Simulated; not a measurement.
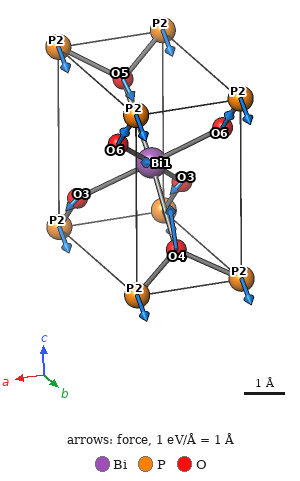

Starting geometry of crystalline BiPO$_{4}$ (built on the CaPbI4-10 type type) with the computed forces as blue arrows. A ball-and-stick model of the cell of the calculation, reduced to other axes, seen from a free direction. Lengths and directions refer to the drawn axes.

Case: shaken.

Computed with an electronic-structure code, DFT, PBEsol, plane waves, PAW. (plane-wave cutoff 420 eV; k-point mesh 6 × 6 × 4; occupations fermi dirac; smearing width 0.05 eV; no spin polarisation; cell and atoms relaxed; force threshold 0.01 eV/Å; at most 120 steps)

Is this structure relaxed? If not, where do the atoms go?

Answer. It isn't relaxed: the largest force vector, on O4, is 1.52 eV/Å. The final displacements have little in common with the starting forces (cosine between the two patterns 0.05). The energy falls by 513 meV per atom in 41 accepted moves (54 points after the start). Largest force component: 1.5 eV/Å at the start, 0.0043 eV/Å at the end. Pressure: −0.33 GPa at the start and −0.01 GPa at the end. The line search rejected the trial steps at points 6, 13, 16, 18, 20, 22, 35, 52 of the run, counted from 0. At 5 points the geometry stayed and the basis and grid were re-selected for the new cell (energy shift of 77.3 meV per atom at most each time). P2 moves most relative to the cell: 0.79 Å along −a. By element the largest moves are P 0.79 Å, O 0.39 Å, Bi 0.23 Å. Cell: a 2.868 → 4.136 Å (+44.2 %), b 4.932 → 4.720 Å (−4.3 %), c 4.932 → 4.218 Å (−14.5 %), α 90.7° → 105.0°, β 90.0° → 88.5°, γ 91.3° → 91.7°. Volume +14.0 %. Among the contacts that change: P2–O4 1.822 → 3.430 Å, P2–O5 1.840 → 3.401 Å, Bi1–Bi1 2.868 → 4.136 Å, P2–P2 2.868 → 4.136 Å. New near contacts form: Bi1–O5 (3.65 → 2.53 Å). Near contacts open: P2–O4 (1.82 → 3.43 Å), P2–O5 (1.84 → 3.40 Å). Bond angles that change, for instance: O3–P2–O6 179.7° → 119.8°, Bi1–O3–P2 142.2° → 91.7°, Bi1–O6–P2 139.7° → 98.2°. The space group stays P1 (No. 1). The run took 3 min on 2 threads of Intel(R) Xeon(R) 6975P-C (Granite Rapids), on a shared host, peak memory 0.49 GiB.
